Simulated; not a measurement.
System: Hg.

Method: a formula put on the sites of a structure type, uncorrected energy per atom over the elements' standard states (H N O F Cl as gases), plane-wave PAW DFT, cell and atoms relaxed at 0 K and 0 GPa, spin start parallel or as listed, metals to 4 meV/atom. Level: PBE, no spin polarisation.

wave cutoff 420 eV.

The names give the starting types; a cell can relax into another structure.

What does the calculation give for the energy above the element's standard state of each starting structure type? The cases: C type; Bi type; O type; alpha-boron type.

The lowest are Bi type and O type, which are equal within what the calculation resolves; the next, C type, is 0.025 eV/atom higher.

| starting structure type | energy above the element's standard state (eV/atom) | volume per atom (Å³) | final space group number |
| --- | --- | --- | --- |
| C type | 0.019 | 44.74 | 166 |
| Bi type | −0.006 | 29.01 | 12 |
| O type | −0.006 | 29.50 | 12 |
| alpha-boron type | 0.035 | 46.83 | 166 |

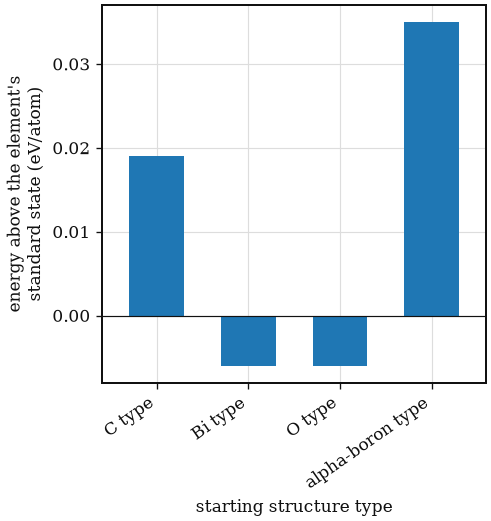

Caveats: a crossing between the sampled k points may be missed; lies under the reference phase in this functional; odd k mesh can miss points on the zone edge; the functional opens a gap in swollen mercury; weakly bound, no dispersion correction.

Time and hardware: 4 timed runs behind this (PBE cell relaxation; inputs of 2 to 12 atoms) took 38 s to 4.6 min of wall time each, on 1 to 4 threads (processor not recorded). The program was a development build.
